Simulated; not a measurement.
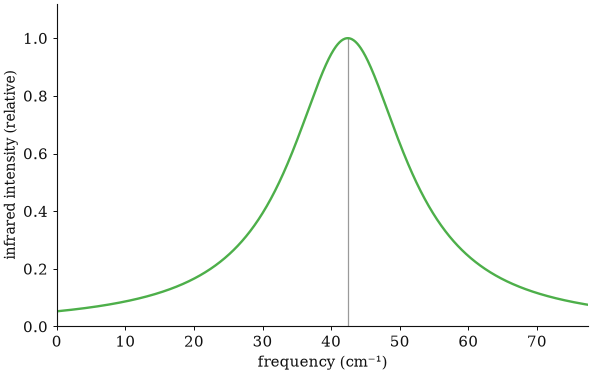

Computed with an electronic-structure code: perturbation theory at the zone centre of a relaxed insulator, optical modes (intensities summed over a level), dielectric tensors and Born charges, a negative frequency is imaginary, spin-unpolarised plane waves. Level: PBEsol.

periodic directions 3; potentials PAW; wave cutoff 420 eV; k mesh 6×6×4.

The given structure:
```
Cu I
1.0
     4.11723    0.00000    0.00000
    -2.05861    3.56562    0.00000
     0.00000    0.00000    6.05152
Cu I
2 2
Cartesian
  0.0000 0.0000 0.0000
  0.0000 0.0000 3.0258
  0.0000 2.3771 1.5129
  2.0586 1.1885 4.5386
```

Figure. Infrared spectrum of the zone-centre phonons for CuI, space group P6_3/mmc (No. 194) (cell built by us, not taken from a database). Lines are broadened by Lorentzians of 20 cm⁻¹ full width; the spectrum is scaled to its strongest line. These are zero-field (TO) frequencies; inactive modes don't show. Modes with imaginary frequency are left out of the spectrum.

One mode is imaginary, the softest at 67.6i cm⁻¹, so the structure is dynamically unstable. The strongest infrared line is at 42.4 cm⁻¹, the only infrared-active level among the modes of real frequency.

Caveats: response not fully shown to be converged on the k mesh.

A run of the PBEsol phonon calculation behind this took 6.3 min of wall time on 2 threads of Intel Xeon at 2.5 GHz (Skylake/Cascade Lake), with a peak memory of 1.8 GiB. The command was `dft run input.yaml --threads 2 --pin off --max-ram 2211MiB --backend cpu --events-out ev --progress --plain --runs-dir out`. The host was shared, so the time is rough. The program was a development build.
